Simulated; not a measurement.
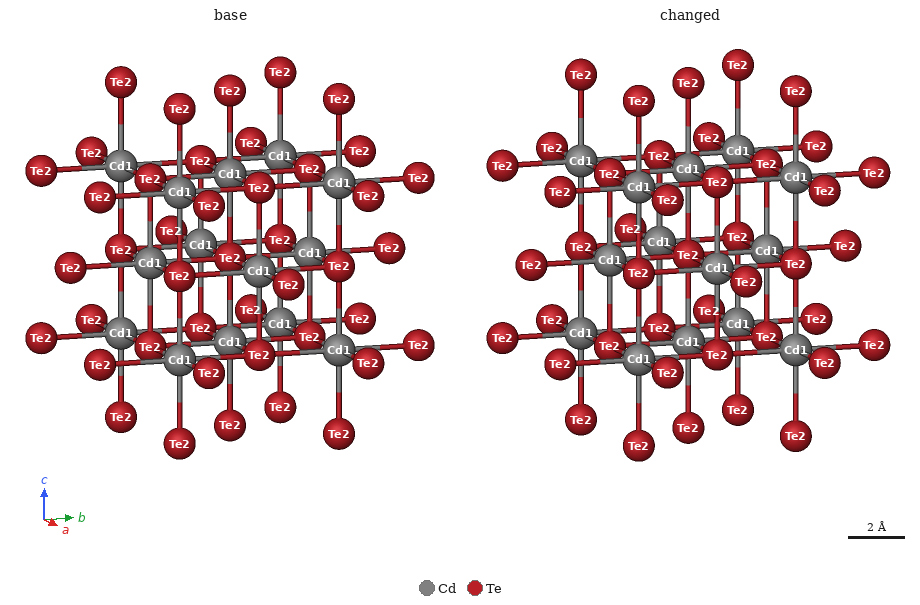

Left: crystalline CdTe (a generated structure, set up in Fm-3m). Right: the same structure after one change, at the same scale. The picture is a ball-and-stick view of the conventional cell (4 times the calculation's cell), seen slightly off an axis. Lengths and directions refer to the drawn axes.

All numbers below come from DFT, PBE, PAW with the program's default frozen-core files, scalar-relativistic. (plane-wave cutoff 420 eV; k-point mesh 12 × 12 × 12; occupations fermi dirac; smearing width 0.05 eV; no spin polarisation)

**What distinguishes the right structure from the left one?**

The cell is strained by +3.0 % along c and −1.5 % across it (volume 0.0 %), the atoms keeping their fractional coordinates. No relaxation follows.

**And its effect?**

It costs 5.4 meV per atom. The pressure goes from 0.0 to 0.2 GPa. The principal stresses (compression positive) are −1.2 GPa along c and 0.9 GPa across it. All forces vanish by symmetry. Near-neighbour distances before and after: Cd–Te 3.062 → 3.017 to 3.154 Å. The space group (tolerance 0.01 Å) goes from Fm-3m (No. 225) to I4/mmm (No. 139).

Of two timed runs behind this (inputs of 2 atoms), the shorter needed 17 s of wall time and the longer 27 s, on one thread (processor not recorded). The program was a development build.
